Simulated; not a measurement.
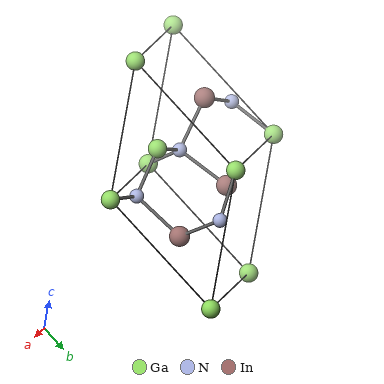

System: InGaN₂, space group I-42d (No. 122) (cell built by us, not taken from a database). The picture shows the cell.

Input file:
```
crystal:
  lattice:
    - [-2.3853630551, 2.3853630551, 4.6822750871]
    - [2.3853630551, -2.3853630551, 4.6822750871]
    - [2.3853630551, 2.3853630551, -4.6822750871]
  atoms:
    - { symbol: Ga, position: [0.0, 0.0, 0.0] }
    - { symbol: "N", position: [0.375, 0.3387403034, 0.4637403034] }
    - { symbol: Ga, position: [0.75, 0.25, 0.5] }
    - { symbol: "N", position: [0.0887403034, 0.625, -0.0362596966] }
    - { symbol: In, position: [0.5, 0.5, 0.0] }
    - { symbol: "N", position: [0.875, 0.9112596966, 0.5362596966] }
    - { symbol: In, position: [0.25, 0.75, 0.5] }
    - { symbol: "N", position: [0.6612596966, 0.125, 0.0362596966] }
kpoints:
  mp_grid: { grid: [6, 6, 6] }
hamiltonian:
  xc: r2scan
scf:
  occupations: { method: fixed }
dielectric: {}
```

Launched with:
```bash
dft run input.yaml --threads 4 --pin off --max-ram 6451MiB --backend cpu --events-out ev --progress --plain --runs-dir out
```

Method: Born effective charges by linear response at the zone centre, in units of the proton charge, Cartesian axes of the given cell; DFT, r2SCAN, plane waves, PAW. Level: r2SCAN, no spin polarisation.

```tsv
setting	value
periodic directions	3
potentials	PAW
wave cutoff	500 eV
k mesh	6×6×6
```

Describe the result: the mean Born effective charge of each atom. The cases: Ga 1; N 1; Ga 2; N 2; In 1; N 3; In 2; N 4.

In 1 and In 2 share the largest size, 2.91 e, and the charges add up to 0.00 e. The diagonal components of each atom differ by at most 0.04 e. The Born charge xx, in e, is 2.728 for Ga 1, −2.804 for N 1, 2.728 for Ga 2, −2.845 for N 2, 2.920 for In 1, −2.804 for N 3, 2.920 for In 2 and −2.845 for N 4. The Born charge zz, in e, is 2.760 for Ga 1, −2.831 for N 1, 2.760 for Ga 2, −2.831 for N 2, 2.902 for In 1, −2.831 for N 3, 2.902 for In 2 and −2.831 for N 4.

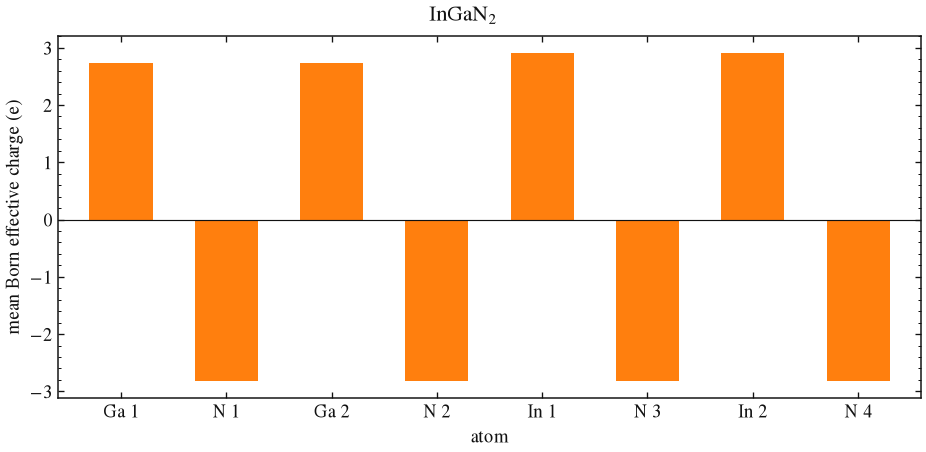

The run behind this (8 atoms in its input) took 4.1 min on 4 threads of Intel Xeon 6975P-C (Granite Rapids), with a peak memory of 4.2 GiB. The host was shared, and the program was a development build.
